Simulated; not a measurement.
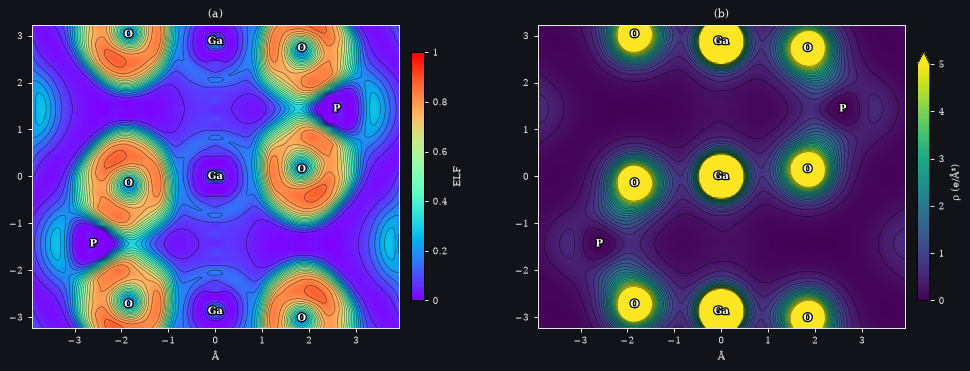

Figure. GaPO$_{4}$. (a) ELF; (b) valence electron density on the (100) plane of the conventional cell.

Space group Cmcm; a generated structure, not necessarily the stable one; computed pressure about 30 GPa in this cell.

Method: DFT r2SCAN, scalar-relativistic, plane waves, PAW.

The density is the valence pseudo-density of a PAW calculation; it isn't the true density close to the nuclei.

Question: What do the fields say about this system?

Answer: Atoms in the plane: Ga, P and O.
P–O (1.49 Å): ρ is about 1.9 e/Å³ halfway; the ELF peaks at about 0.85 between the atoms; a shared but strongly polarised pair.
Ga–O (1.85 Å): ρ is about 0.79 e/Å³ halfway; the ELF peaks at about 0.85 in the valence shell of O, 0.6 Å from its nucleus, and is about 0.35 at the midpoint.
Between the atoms the lowest density in this plane is 0.03 e/Å³.

The r2SCAN cell relaxation behind this (12 atoms in its input) took 41 s of wall time on 8 threads of Arm Neoverse V2, with a peak memory of 1.1 GiB. The host was shared, and the program was a development build.
